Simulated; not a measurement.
System: NiAs-type MgS, space group P6_3/mmc, 4 atoms in the cell, relaxed with r2SCAN; a = 3.645 Å, c = 6.147 Å (hexagonal axes). Starting point: HSE06, built-in PAW set, no spin polarisation, no spin-orbit coupling, 6×6×2 k mesh, 420 eV cutoff, fixed occupations. Many-body step: G0W0 with empty bands 266, screening cutoff 140 eV and frequency treatment contour deformation.

In HSE06 the smallest gap over these k points is 4.46 eV, with direct gaps of 4.65 eV at Γ, 5.71 eV at M and 6.75 eV at K.

Question: What does G0W0 give?

Answer: Over the k points that were corrected, the smallest gap goes from 4.46 eV in HSE06 (Γ to K) to 5.31 eV in G0W0 (Γ to K), a change of +0.85 eV (+19 %). Counted from the valence top, the lowest empty level moves by +0.80 eV at Γ, +0.78 eV at M and +0.85 eV at K; over the 11 points that were corrected the shifts run from +0.78 to +0.85 eV: a spread of 0.07 eV on a mean of 0.81 eV, so one scissor shift describes this level well. Down to 2.3 eV under the top, the filled levels keep their spacing within a few percent.

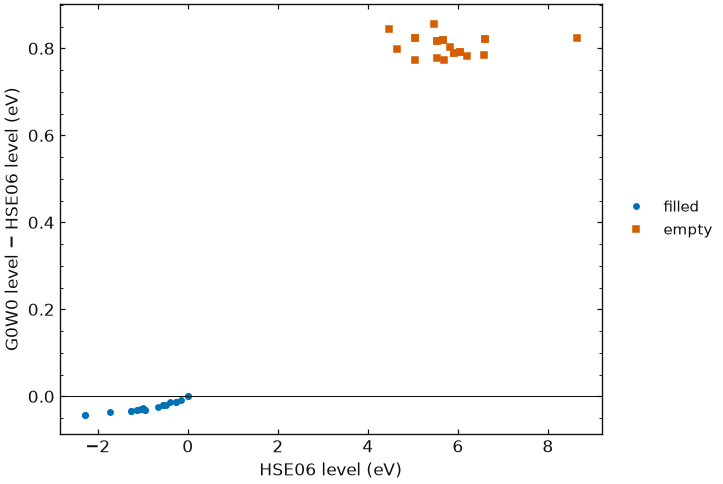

Change of each level from HSE06 to G0W0 against its HSE06 energy, both sets counted from their own valence top.

| k point | HSE06 direct gap (eV) | G0W0 direct gap (eV) |
| --- | --- | --- |
| Γ | 4.65 | 5.45 |
| M | 5.71 | 6.51 |
| K | 6.75 | 7.64 |

The k mesh is coarse (spacing up to 0.51 Å⁻¹), so the values aren't converged, least of all with exact exchange. The PAW data sets were made with another functional. The usual form of MgS is rocksalt. Bands, cutoffs and mesh are finite, so these values aren't at the basis limit.

Run time: the run behind this (4 atoms in its input) took 2.7 min of wall time on 2 threads of Intel Xeon 6975P-C (Granite Rapids), with a peak memory of 1.2 GiB. The command was `dft run input.yaml --threads 2 --pin off --max-ram 3686MiB --backend cpu --events-out ev --progress --plain --runs-dir out`. The host was shared with other jobs. The program was a development build.
